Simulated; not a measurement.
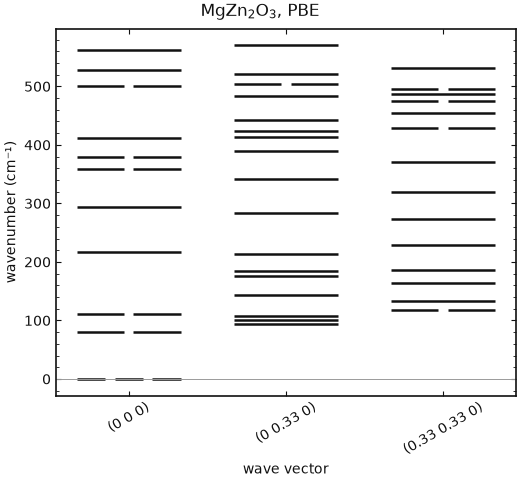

Caption: Phonon frequencies at several wave vectors (in fractions of the reciprocal vectors of the given cell) for MgZn₂O₃, space group P3m1 (No. 156) (cell built by us, not taken from a database). Imaginary frequencies are drawn as negative.

No frequency is imaginary, so the structure is stable to these displacements at the wave vectors computed. The highest mode among the wave vectors computed lies at 569.9 cm⁻¹, at (0 0.33 0) (at the zone centre itself the field of polar modes is left out).

Method: harmonic phonon frequencies at the irreducible points of a q mesh with atoms at rest in the given cell, q in fractions of the reciprocal cell vectors, no long-range term at q = 0, imaginary frequencies are negative, the first points where there are many; plane waves with PAW datasets. Level: PBE, no spin polarisation.

- wave cutoff: 420 eV
- k mesh: 12×12×4
- occupations: fixed
- pressure: 0 GPa
- phonon method: linear response
- q mesh: 3×3×1

Structure:
```yaml
crystal:
  lattice:
    - [3.26766, 0.00000, 0.00000]
    - [-1.63383, 2.82988, 0.00000]
    - [0.00000, 0.00000, 7.96474]
  atoms:
    - { symbol: Mg, position: [0.33333, 0.66667, 0.33044] }
    - { symbol: Zn, position: [0.00000, 0.00000, 0.00185] }
    - { symbol: Zn, position: [0.66667, 0.33333, 0.66663] }
    - { symbol: O, position: [0.00000, 0.00000, 0.25274] }
    - { symbol: O, position: [0.66667, 0.33333, 0.91744] }
    - { symbol: O, position: [0.33333, 0.66667, 0.58091] }
```

Caveats: response not fully shown to be converged on the k mesh.

Time and hardware: the PBE phonon run behind this needed 13 min of wall time on 4 threads of Arm Neoverse V2, with a peak memory of 2.7 GiB. The command was `dft run input.yaml --threads 4 --pin off --max-ram 8192MiB --backend cpu --events-out ev --progress --plain --runs-dir out`. The host was shared with other jobs. The program was a development build.
